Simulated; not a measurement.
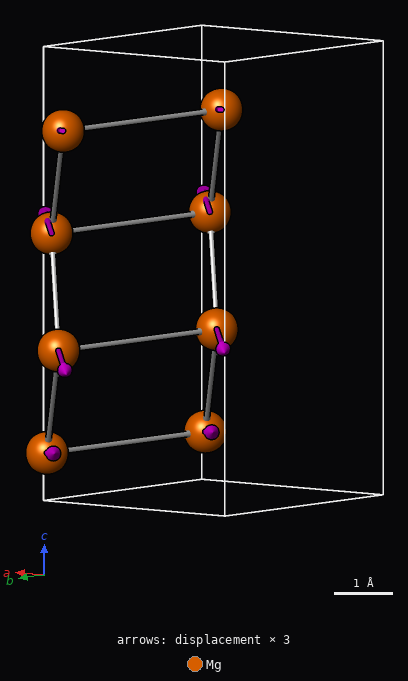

A relaxation of a crystal of Mg (built on the iodine_64 type) (coarse preliminary run). The starting structure is drawn; purple arrows show the displacements (the part carried along by the change of the cell is left out), 3 times their true length.

A ball-and-stick model of the cell of the calculation, repeated 1 × 2 × 1 with one cell outlined, seen from a free direction.

Case: iodine type (Cmce, No. 64).

Computed with DFT PBEsol, scalar-relativistic, plane waves, PAW.

Input file:
```yaml
crystal:
  lattice:
    - [2.9767141551, -1.967380341, 0.0]
    - [2.9767141551, 1.967380341, 0.0]
    - [0.0, 0.0, 8.0254347173]
  atoms:
    - { symbol: Mg, position: [0.85, 0.15, 0.117] }
    - { symbol: Mg, position: [0.65, 0.35, 0.617] }
    - { symbol: Mg, position: [0.15, 0.85, 0.883] }
    - { symbol: Mg, position: [0.35, 0.65, 0.383] }
basis:
  ecutwfc: 420
kpoints:
  mp_grid: { grid: [6, 6, 2] }
hamiltonian:
  xc: pbesol
scf:
  occupations: { method: gaussian, width: 0.1 }
  lower_state_search: "off"
output:
  forces: true
  stress: true
  eigenvalues: true
relax:
  adjacent_minimum: "off"
  f_tol: 0.04
  max_steps: 70
  cell: { stress_tol: 0.4 }
```

**What happened in the run?**

The largest moves relative to the cell, 0.45 Å, are those of Mg1, Mg2, Mg3 and Mg4. Mg2 goes roughly along [1 −1 0]. The drawn cell changes as follows: a = b 3.568 → 3.250 Å (−8.9 %), c 8.025 → 8.596 Å (+7.1 %), γ 66.9° → 86.7°; the volume changes by −3.6 %. Near-neighbour distances that change, for instance: Mg1–Mg3 2.218 → 3.096 Å, Mg1–Mg4 3.663 → 3.194 Å, Mg1–Mg3 (another image) 3.606 → 3.195 Å, Mg1–Mg1 3.568 → 3.250 Å. Bond angles that change, for instance: Mg3–Mg1–Mg4 105.2° → 87.9°, Mg3–Mg1–Mg4 167.0° → 180.0°, Mg3–Mg1–Mg4 169.5° → 179.9°. The space group (tolerance 0.01 Å) goes from Cmce (No. 64) to Fmmm (No. 69). Over 7 accepted moves (8 points after the start) the energy falls by 2.950 eV per cell of the calculation. Largest force component: 2.7 eV/Å at the start, 0.0026 eV/Å at the end. The pressure goes from 6.58 to −0.06 GPa. The SCF was repeated once at an unchanged geometry on a basis and grid sized afresh for the cell, which shifted the energy by 2.0 meV per cell of the calculation at most. The run took of the order of 24 core-seconds on a shared host.

Limits of the set-up: the k-point mesh may be coarse for a cell with partly filled bands.
